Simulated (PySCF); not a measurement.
Input

```
{"job": {"kind": "inter", "xc": "PBE0", "basis": "def2-SVPD", "disp": "d3bj", "pairs": false}, "charge": 0, "multiplicity": 1, "parts": [{"atoms": "0-6", "charge": 0, "multiplicity": 1}, {"atoms": "7-14", "charge": 0, "multiplicity": 1}]}
O     -1.375743    -0.579638    -0.647970
B     -0.155395     0.014134    -0.481335
O      0.965898    -0.668711    -0.824355
O     -0.018071     1.286300    -0.016154
H     -2.115744    -0.005011    -0.430206
H      0.774411    -1.554888    -1.128746
H     -0.879137     1.662019     0.226203
N     -1.330681     3.120794    -1.895726
C     -2.533517     2.747658    -1.396762
N     -3.623412     3.197282    -2.078308
O     -2.644031     2.049189    -0.398004
H     -0.512918     2.669214    -1.507358
H     -1.253884     3.541327    -2.804101
H     -4.518717     3.070117    -1.639283
H     -3.541572     3.923873    -2.766553
```

Launched as:

```sh
OMP_NUM_THREADS=1 python cluster_run.py task.json out
```

Geometry: GFN2-xTB.

Theory: PySCF, PBE0-D3(BJ)/def2-SVPD, SCF density, gas phase.

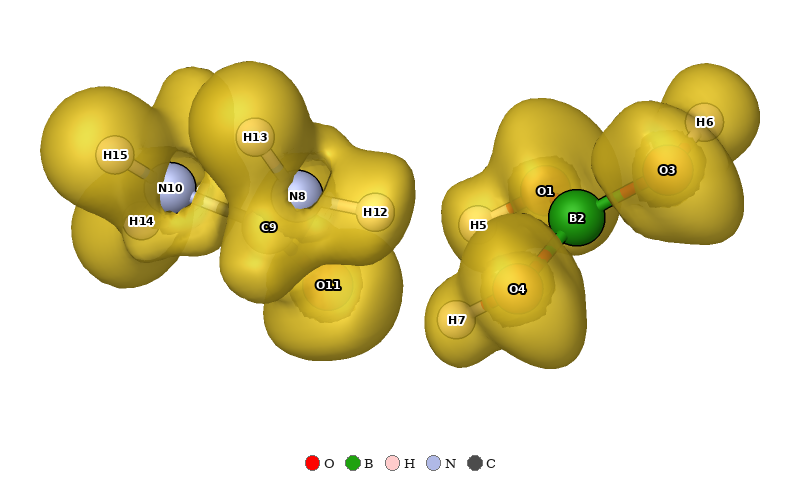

BH$_{3}$O$_{3}$···CH$_{4}$N$_{2}$O (SMILES OB(O)O.NC(N)=O). Isosurface of the ELF at 0.75 (yellow), seen from one side. Only the valence region is drawn (cores and ρ < 0.01 e/Å³ removed).

What do the ELF domains correspond to?

Answer. At this value the surface marks out one region on O in which the atom's valence shell and bonds are merged, two joined regions spread over several atoms (H, N), in which their bonds and any lone pairs are merged and three joined regions spread over several atoms (H, O), in which their bonds and any lone pairs are merged.

Values along some short contacts:
O11···H7 (1.91 Å): the ELF dips to about 0.10 between them; a closed-shell contact with the geometry of a hydrogen bond. C–O (1.22 Å): the ELF peaks at about 0.85 between the atoms; a multiple bond.

The PySCF run behind this (15 atoms in its input) took 52 s of wall time on one thread of Arm Neoverse V2, with a peak memory of 0.68 GiB. The host was shared, so the time is rough.
